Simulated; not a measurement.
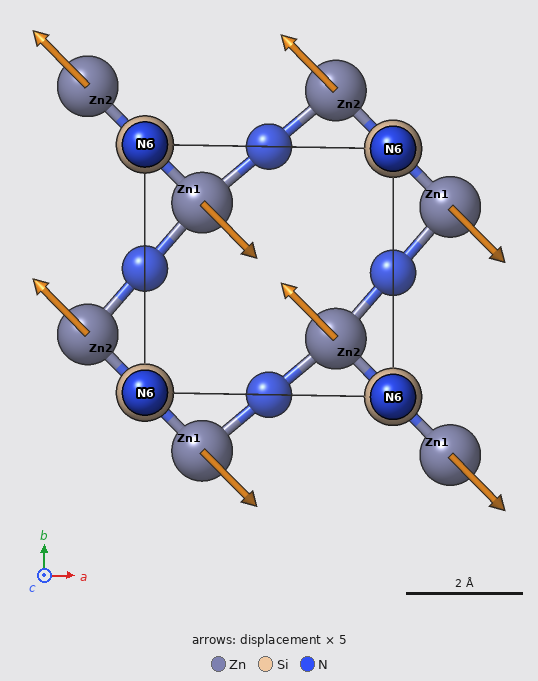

A relaxation of solid Zn2SiN3 (a generated structure, set up in Cmmm) (coarse preliminary run). The starting structure is drawn; orange arrows show the displacements (the part carried along by the change of the cell is left out), 5 times their true length.

The picture is a ball-and-stick view of the cell of the calculation, seen along the c axis.

The calculation used an electronic-structure code, DFT PBE, scalar-relativistic, plane waves, PAW. (plane-wave cutoff 420 eV; k-point mesh 4 × 4 × 4; occupations gaussian; smearing width 0.1 eV; no spin polarisation; cell and atoms relaxed; force threshold 0.04 eV/Å; at most 70 steps)

> Which element moves most?

Zinc: up to 0.27 Å, against 0.00 Å for silicon.

> What happened in the run?

The largest moves relative to the cell, 0.27 Å, are those of Zn atoms. Si and N stay in place. Cell: a = b 4.304 → 7.035 Å (+63.5 %), c 4.148 → 3.267 Å (−21.2 %), γ 91.0° → 120.1°. Volume +82.2 %. Near-neighbour distances that change, for instance: N–Zn 1.415 → 3.084 Å, N–Si 2.074 → 1.634 Å, N–Zn 1.513 → 1.757 Å. Near contacts open, among them: N–Zn (1.41 → 3.08 Å). Bond angles that change, for instance: N–Zn–N 170.9° → 177.6°. The space group stays Cmmm (No. 65). After 31 accepted moves (37 points after the start) the energy has fallen by 3193 meV per atom. Largest force component: 24 eV/Å at the start, 0.0074 eV/Å at the end. Pressure: 121.25 GPa at the start and 0.07 GPa at the end. The line search rejected the trial step at point 11 of the run, counted from 0. At 5 points the geometry stayed and the basis and grid were re-selected for the new cell (energy shift of 59.9 meV per atom at most each time).

Limits of the set-up: the k-point mesh may be coarse for a cell with partly filled bands; without a dispersion correction the spacing of layers or molecules that only dispersion holds together is unreliable.

The PBE cell relaxation behind this (6 atoms in its input) took 3.4 min of wall time on one thread of Arm Neoverse V1, with a peak memory of 0.42 GiB. The command was `dft run input.yaml --threads 1 --pin off --max-ram 2560MiB --backend cpu --events-out ev --progress --plain --runs-dir out`. The host was shared with other jobs. The program was a development build.
